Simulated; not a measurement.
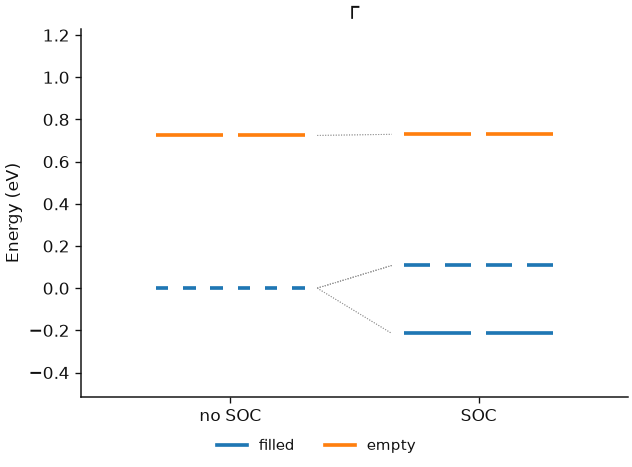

Levels at Γ, each bar one state with spin counted. Zero is the valence top without spin-orbit coupling, and the two sets are aligned on the mean of the six top valence states at Γ.

System: zincblende GaAs, space group F-43m, 2 atoms in the primitive cell, relaxed with r2SCAN, then under +1 % hydrostatic strain; cubic a = 5.723 Å. Run without spin-orbit coupling: r2SCAN, built-in PAW set, 8×8×8 k mesh, 500 eV cutoff, fixed occupations. Run with it: r2SCAN, built-in PAW set, 8×8×8 k mesh, 500 eV cutoff, Fermi-Dirac smearing of 0.02 eV. Neither carries moments.

Q: How does spin-orbit coupling split the valence top at Γ?

A: The threefold valence top at Γ (six states with spin) splits into a fourfold level on top and a twofold one 0.32 eV below it, the split-off level.

Q: What happens to the direct gaps?

A: The vertical gap goes from 0.72 to 0.62 eV at Γ. A third of the splitting is 0.11 eV, which accounts for the change at Γ: the fourfold level rises by about that much.

Q: And the smallest gap over all k points computed?

A: It narrows from 0.72 eV (valence top at Γ, conduction bottom at Γ) to 0.62 eV.

The PAW data sets were made with another functional. LDA, GGA and most meta-GGA functionals understate gaps.

Run times: of two timed runs behind this (inputs of 2 atoms), the shorter needed 2.5 s of wall time and the longer 6.1 s, on 2 threads of AMD EPYC 7R13 (Zen 3), plus one NVIDIA H100 GPU for one of the runs. Of these: r2SCAN single point, 2.5 s on 2 threads. The hosts were shared, so the times are rough. The program was a development build.
